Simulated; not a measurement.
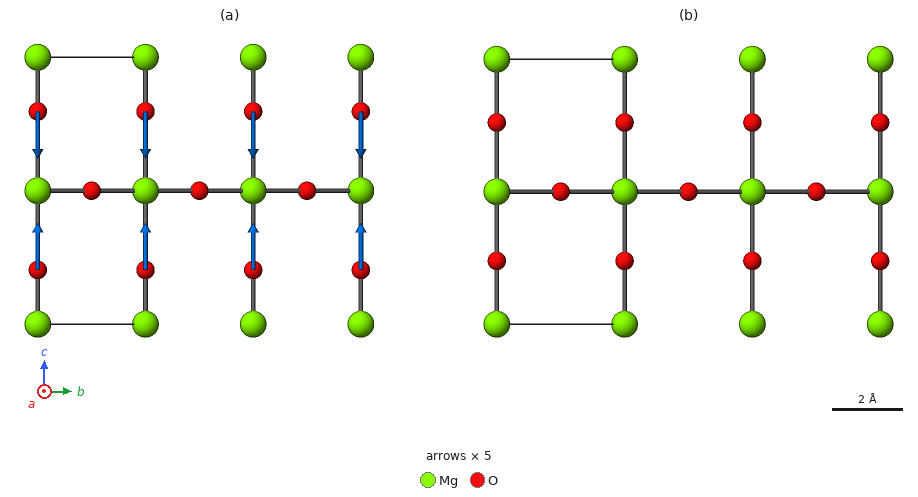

The structure of crystalline Mg₂O₅ (a generated structure, set up in P6/mmm) (coarse preliminary run) before (left) and after (right) a relaxation, at one scale. The blue arrows give the displacements (the part carried along by the change of the cell is left out), 5 times their true length.

A ball-and-stick model of the cell of the calculation, repeated 1 × 3 × 1 with one cell outlined, seen along the a axis.

Method: DFT PBE, scalar-relativistic, plane waves, PAW.

Input file:
```yaml
crystal:
  lattice:
    - [3.58375651, 0.0, 0.0]
    - [-1.79187825, 3.10362418, 0.0]
    - [0.0, 0.0, 7.6941726]
  atoms:
    - { symbol: Mg, position: [0.0, 0.0, 0.0] }
    - { symbol: Mg, position: [0.0, 0.0, 0.5] }
    - { symbol: O, position: [0.5, 0.0, 0.5], spin: 1.0 }
    - { symbol: O, position: [0.0, 0.5, 0.5], spin: 1.0 }
    - { symbol: O, position: [0.5, 0.5, 0.5], spin: 1.0 }
    - { symbol: O, position: [0.0, 0.0, 0.20306568], spin: 1.0 }
    - { symbol: O, position: [0.0, 0.0, 0.79693432], spin: 1.0 }
basis:
  ecutwfc: 420
kpoints:
  mp_grid: { grid: [6, 6, 2] }
hamiltonian:
  xc: pbe
scf:
  occupations: { method: gaussian, width: 0.1 }
  lower_state_search: "off"
output:
  forces: true
  stress: true
  eigenvalues: true
  populations: true
magnetization:
  spin_polarized: true
relax:
  adjacent_minimum: "off"
  f_tol: 0.04
  max_steps: 70
  cell: { stress_tol: 0.4 }
```

Command:
```bash
dft run input.yaml --threads 1 --pin off --max-ram 2048MiB --backend cpu --events-out ev --progress --plain --runs-dir out
```

### Describe what moved and what it gained.

After 7 accepted moves (9 points after the start) the energy has fallen by 824 meV per atom. The largest force component goes from 10 to 0.033 eV/Å. Pressure: 49.81 GPa at the start and −0.13 GPa at the end. The SCF was repeated twice at an unchanged geometry on a basis and grid sized afresh for the cell, which shifted the energy by 63.9 meV per atom at most. The largest moves relative to the cell, 0.27 Å, are those of O6 and O7. O6 goes along +c. Mg stays in place. The volume changes by +39.8 %, with a = b 3.584 → 4.253 Å (+18.7 %), c 7.694 → 7.636 Å (−0.8 %). Among the contacts that change: Mg2–O3 1.792 → 2.126 Å, O3–O4 1.792 → 2.126 Å, Mg2–O6 2.285 → 1.994 Å, Mg1–O6 1.562 → 1.824 Å. The space group stays P6/mmm (No. 191). The run may lie on a higher electronic state than the lowest, so the end point isn't shown to be the ground-state structure. The run took 3.6 min on 1 thread of Arm Neoverse N1 (shared host), peak memory 0.52 GiB.

Limits of the set-up: the k-point mesh may be coarse for a cell with partly filled bands.
